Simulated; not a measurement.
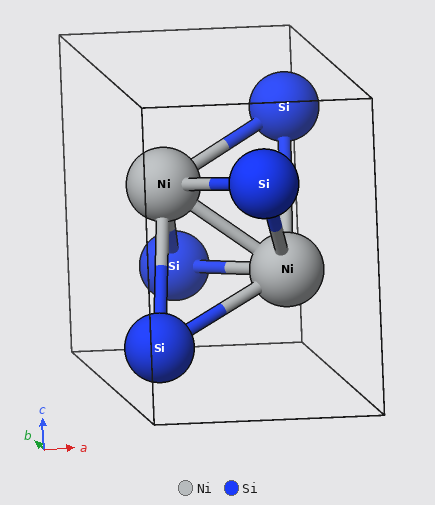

The figure gives a ball-and-stick picture of the atoms, viewed slightly off an axis. The frame is the simulation cell; atoms at its boundary are shown with their periodic copies.

```
CELL_PARAMETERS angstrom
0.00235 3.31359 -0.00636
5.27970 -1.65307 -0.00591
0.87423 0.00913 -4.45214
ATOMIC_POSITIONS crystal
Ni 0.24163 0.46495 0.64426
Ni 0.78311 0.52736 0.34510
Si 0.40164 0.83174 0.29843
Si 0.57027 0.15477 0.70806
Si 0.14223 0.30669 0.16845
Si 0.86216 0.70984 0.81452
```

The calculation used DFT, PAW plane waves, r2SCAN, with a kinetic-energy cutoff of 500 eV, 6×4×4 k-mesh, Fermi-Dirac smearing of 0.1 eV, no spin polarisation (a spin-restricted run, not always the ground state). The pressure of the cell is 12 GPa.

Question: What Bader charges do the atoms carry?

Answer: Si +0.34 to +0.54 e; Ni -0.87 to -0.79 e.

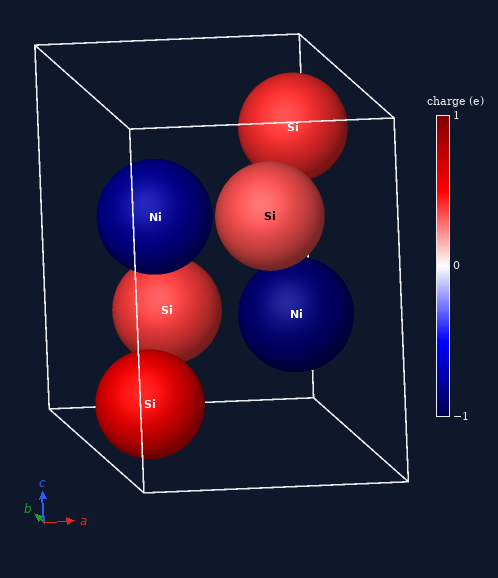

The atoms coloured by those charges.

Where the cell comes from: a generated cell, made by substituting some atoms of a known structure, with the atoms shaken. No relaxation was applied. It went into a calculation with the program.

At this level of theory the cell isn't at rest (compressed, at 12 GPa and force components up to 4.3 eV/Å), so its distances can differ from those at equilibrium, the more so the softer the solid.

Run time: the run behind this (6 atoms in its input) took 48 s of wall time on 2 threads (processor not recorded). The program was a development build.
